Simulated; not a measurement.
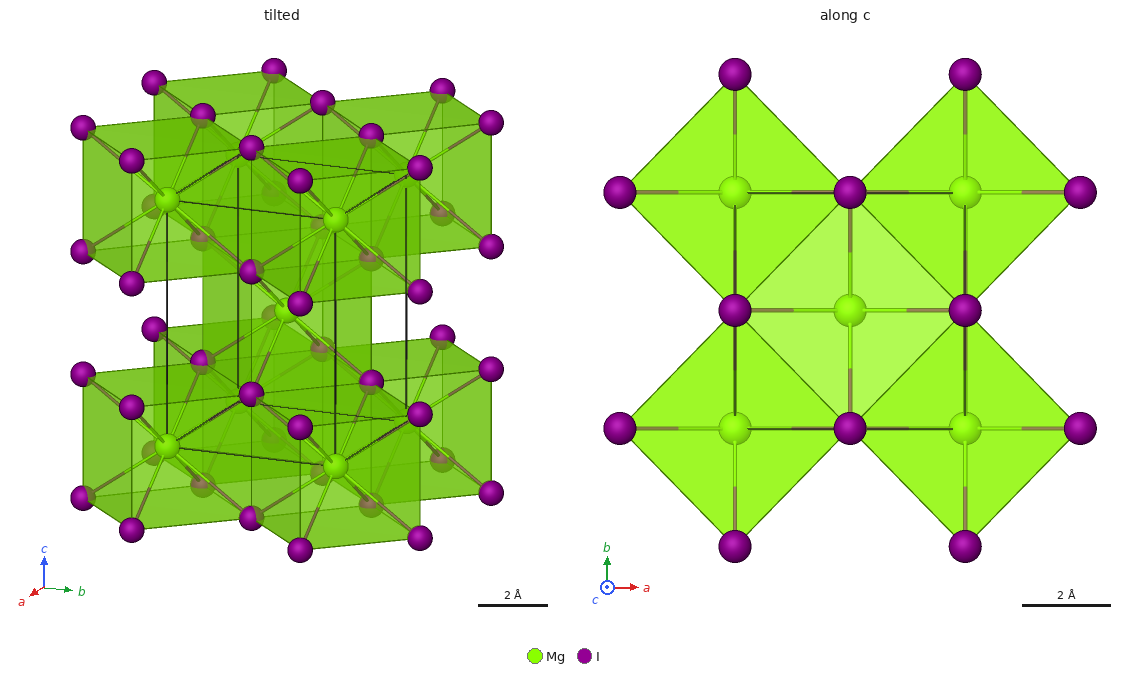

The crystal in a polyhedral representation, seen slightly off an axis and along the c axis. One conventional unit cell is framed, with atoms on its boundary repeated. Some neighbours outside the box are added.

MgI2, space group Immm (No. 71), a = 5.245 Å, b = 5.378 Å, c = 7.511 Å, α = 90.00°, β = 90.00°, γ = 90.00°. It goes back to a structure type filled with these elements by a generator (whether the compound takes this form wasn't checked). The cell was then strained or its atoms displaced on purpose. The program was used for an electronic-structure calculation on it.

This one geometry was computed with an electronic-structure code (DFT, plane waves, PAW) at three levels of theory: HSE06, r2SCAN and PBE. It was relaxed with r2SCAN and then strained.

How does the band gap change with the level of theory?

PBE: a gap of 0.62 eV, indirect; r2SCAN: a gap of 1.35 eV, indirect; HSE06: a gap of 1.44 eV, indirect.

Collect the results in a table.

| level | cutoff (eV) | k-mesh of the run's cell | gap (eV) | pressure (GPa) |
| --- | --- | --- | --- | --- |
| HSE06 | 420 | 4×4×4 | 1.44 | -0.4 |
| r2SCAN | 500 | 6×6×6 | 1.35 | 0.0 |
| PBE | 420 | 6×6×6 | 0.62 | 0.2 |

Gaps are taken on the k-mesh, the band path or extra points of each run.

Wall-clock times with 3 atoms in the input: PBE single point, 4.5 s; r2SCAN single point, 9.9 s; HSE06 single point, 72 s. They ran on 2 threads of Arm Neoverse V2. Launch command: `dft run input.yaml --threads 2 --pin off --max-ram 2211MiB --backend cpu --events-out ev --progress --plain --runs-dir out`. Each time covers all that its run computed. The hosts were shared with other jobs. The program was a development build.
